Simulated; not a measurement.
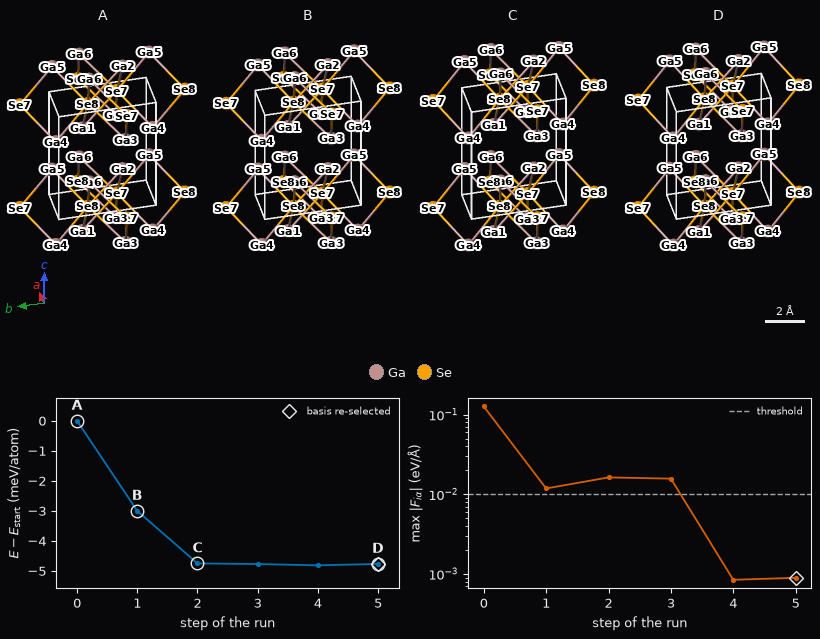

Frames of a relaxation of a crystal of Ga₃Se (a generated structure, set up in P-31m), marked on the history of the run. The picture is a ball-and-stick view of the cell of the calculation, seen from a free direction.

The calculation used DFT PBE, scalar-relativistic, plane waves, PAW.

Input file:
```yaml
crystal:
  lattice:
    - [6.1581793202, 0.0, 0.0]
    - [-3.0790896601, 5.3331397323, 0.0]
    - [0.0, 0.0, 5.4731203605]
  atoms:
    - { symbol: Ga, position: [0.6876103772, 0.6876103772, 0.6793451077] }
    - { symbol: Ga, position: [0.3123896228, 0.3123896228, 0.3206548923] }
    - { symbol: Ga, position: [0.0, 0.3123896228, 0.6793451077] }
    - { symbol: Ga, position: [0.3123896228, 0.0, 0.6793451077] }
    - { symbol: Ga, position: [0.6876103772, 0.0, 0.3206548923] }
    - { symbol: Ga, position: [0.0, 0.6876103772, 0.3206548923] }
    - { symbol: Se, position: [0.6666666667, 0.3333333333, 0.0] }
    - { symbol: Se, position: [0.3333333333, 0.6666666667, 0.0] }
basis:
  ecutwfc: 420
kpoints:
  mp_grid: { grid: [6, 6, 8] }
hamiltonian:
  xc: pbe
scf:
  occupations: { method: gaussian, width: 0.1 }
output:
  forces: true
  stress: true
  eigenvalues: true
relax:
  adjacent_minimum: "off"
  f_tol: 0.01
  max_steps: 80
  cell: { stress_tol: 0.05 }
```

Run as
```bash
dft run input.yaml --threads 1 --pin off --max-ram 2560MiB --backend cpu --events-out ev --progress --plain --runs-dir out
```

Question: Describe the path.

Answer: Over 4 accepted moves (5 points after the start) the energy falls by 4.8 meV per atom. Largest force component: 0.13 eV/Å at the start, 0.00089 eV/Å at the end. Pressure: 0.03 GPa at the start and −0.01 GPa at the end. The SCF was repeated once at an unchanged geometry on a basis and grid sized afresh for the cell, which shifted the energy by less than 0.05 meV per atom at most. The largest moves relative to the cell, 0.034 Å, are those of Ga1, Ga2, Ga3, Ga4, Ga5 and Ga6. Ga2 goes along [−1 −1 −2]. Se stays in place. Cell: a = b 6.158 → 6.004 Å (−2.5 %), c 5.473 → 5.720 Å (+4.5 %). Volume −0.6 %. Bond angles that change, for instance: Se7–Ga2–Se8 80.5° → 78.2°, Ga1–Se8–Ga2 99.5° → 101.8°, Ga1–Se8–Ga3 83.7° → 81.6°. The space group stays P-31m (No. 162). Energy changes below include the shifts from bases selected anew. From step 0 to 1: Ga atoms move most (0.02 Å), volume −0.7 %, energy −3.0 meV per atom. From step 1 to 2: Ga atoms move most (0.02 Å), volume −0.5 %, energy −1.7 meV per atom. From step 2 to 5: volume +0.5 %, energy 0.0 meV per atom.

The PBE cell relaxation behind this (8 atoms in its input) took 1.8 min of wall time on one thread of Intel Xeon 6975P-C (Granite Rapids), with a peak memory of 0.76 GiB. The host was shared with other jobs. The program was a development build.
